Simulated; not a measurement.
System: SrHg, space group Pm-3m (No. 221) (cell built by us, not taken from a database).

Input file:
```
crystal:
  lattice:
    - [3.9136222383, 0.0, 0.0]
    - [0.0, 3.9136222383, 0.0]
    - [0.0, 0.0, 3.9136222383]
  atoms:
    - { symbol: Sr, position: [0.0, 0.0, 0.0] }
    - { symbol: Hg, position: [0.5, 0.5, 0.5] }
basis:
  ecutwfc: 420
  ecutrho_ratio: 4
kpoints:
  mp_grid: { grid: [10, 10, 10] }
hamiltonian:
  xc: pbesol
scf:
  occupations: { method: gaussian, width: 0.15 }
output: {}
phonons:
  method: fd
  supercell: [2, 2, 2]
  qpath:
    path:
      - [[0.0, 0.0, 0.0], [0.0, 0.5, 0.0], [0.5, 0.5, 0.0], [0.0, 0.0, 0.0], [0.5, 0.5, 0.5], [0.0, 0.5, 0.0]]
      - [[0.5, 0.5, 0.5], [0.5, 0.5, 0.0]]
    npoints: 6
  temperatures: { t_min: 0, t_max: 1000, t_step: 100 }
```

Launched with:
```bash
dft run input.yaml --threads 4 --pin off --max-ram 8192MiB --backend cpu --events-out ev --progress --plain --runs-dir out
```

Method: plane-wave density functional theory, PAW datasets, Gaussian smearing 0.15 eV: harmonic lattice thermodynamics at fixed volume from displacements in the supercell given; kB is Boltzmann's constant. Level: PBEsol, no spin polarisation.

- PAW set: soft_2
- wave cutoff: 420 eV
- symmetry use: detected
- k mesh of unit cell: 10×10×10
- supercell: (2, 2, 2)

Predict the phonon free energy, phonon entropy and phonon heat capacity against temperature. The temperature takes the values 100, 200, 300, 400, 500, 600, 700, 800, 900, 1000 K.

The phonon free energy falls from 0 meV/atom at temperature 100 K to −613 meV/atom at 1000 K. The phonon entropy rises from 3.356 kB/atom at temperature 100 K to 10.112 kB/atom at 1000 K. The phonon heat capacity rises from 2.709 kB/atom at temperature 100 K to 2.996 kB/atom at 1000 K. The zero point phonon energy is 13.4 meV/atom.

```csv
temperature (K),phonon free energy (meV/atom),phonon entropy (kB/atom),phonon heat capacity (kB/atom)
100,0,3.356,2.709
200,-39,5.322,2.921
300,-90,6.517,2.964
400,-150,7.372,2.980
500,-217,8.038,2.987
600,-288,8.583,2.991
700,-364,9.044,2.993
800,-444,9.444,2.995
900,-527,9.796,2.996
1000,-613,10.112,2.996
```

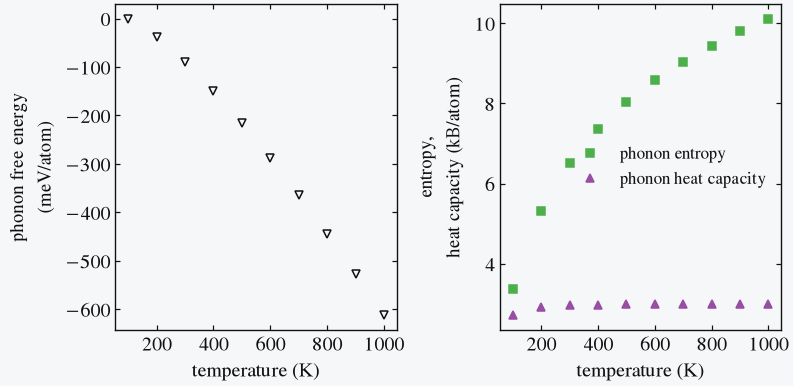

Caveats: a metal or a gap under 0.1 eV, low and unstable modes depend on mesh and smearing.

Time and hardware: the PBEsol phonon run behind this took 75 s of wall time on 4 threads of Arm Neoverse V1, with a peak memory of 2.2 GiB. The host was shared with other jobs. The program was a development build.
